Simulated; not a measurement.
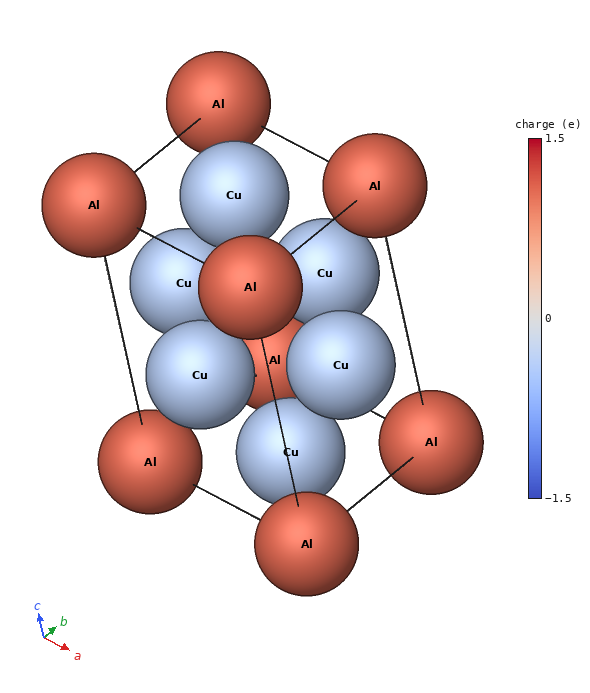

Spheres-only drawing of the structure, looking slightly off an axis. The lines enclose the cell (the run's own, in a reduced setting); boundary atoms appear with their images. The atoms of this AlCu3 cell are coloured by their Bader charge.

Setup: DFT PBE, scalar-relativistic, plane waves, PAW; a 420 eV plane-wave basis, k-points about 0.14 Å⁻¹ apart, Gaussian smearing of 0.1 eV, no spin polarisation.

> Give the charges by element.

Most positive: Al; most negative: Cu. Charges: about Al +1.1 e; Cu -0.4 e.

The structure was taken from a structure type filled with these elements by a generator (whether the compound takes this form wasn't checked). Earlier steps of the study may have refined or changed the cell and positions. A calculation with the program used it as input.

The PBE single point behind this (4 atoms in its input) took 1.7 min of wall time on one thread of Intel Xeon 6975P-C (Granite Rapids), with a peak memory of 1.5 GiB. The host was shared with other jobs. The program was a development build.
